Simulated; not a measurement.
System: zincblende LuBi, space group F-43m (No. 216), 2 atoms in the primitive cell, relaxed with r2SCAN; unstrained, cubic a = 6.925 Å. The cell is strained biaxially in the xy plane; the length along z is relaxed again with r2SCAN. Points keep the names of the unstrained cell; those that the strain makes unlike carry their directions on the cubic axes x, y, z. PBE, built-in PAW set, no spin polarisation, no spin-orbit coupling, 6×6×6 k mesh, 420 eV cutoff.

At 0 % the lowest conduction levels at the points plotted lie 1.50 eV (X [100]/[010]), 1.50 eV (X [001]) and 1.84 eV (Γ) above the valence top at X [100]/[010].

### How does each level move from 0 % to +3.97 %?

X [100]/[010] falls by 0.28 eV, X [001] falls by 0.08 eV and Γ falls by 0.30 eV. Unstrained, the X points are equivalent. At +3.97 % the lowest conduction level is 1.22 eV at X [100]/[010] and 1.42 eV at X [001] above the valence top, a splitting of 0.20 eV, or 51 meV for each 1 % of strain on average.

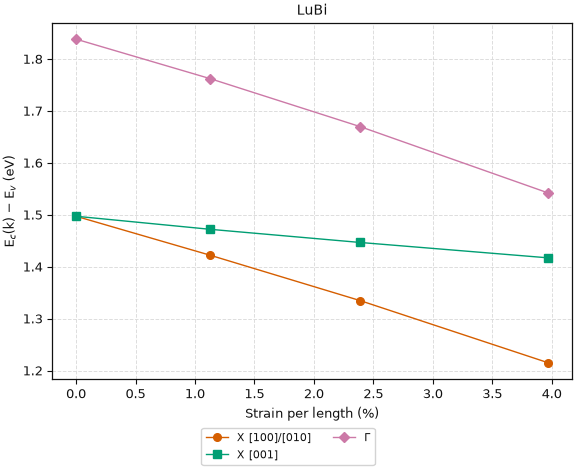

Lowest conduction level at each named k point, counted from the valence-band top at X [100]/[010].

```csv
strain,X [100]/[010] (eV),X [001] (eV),Γ (eV)
0 %,1.50,1.50,1.84
+1.13 %,1.42,1.47,1.76
+2.39 %,1.33,1.45,1.67
+3.97 %,1.22,1.42,1.54
```

The strain splits the twofold valence top at X [100]/[010], and levels count from its highest part. Spin-orbit coupling is left out, which matters for Bi and Lu. Semilocal functionals put the filled 4f levels of Lu too high. The cell was built by a generator and needn't be a form met in nature.

Timing: 4 timed runs behind this (PBE single point; inputs of 2 atoms) needed 2.2 to 5.1 s of wall time each, on 2 to 4 threads (processor not recorded). The program was a development build.
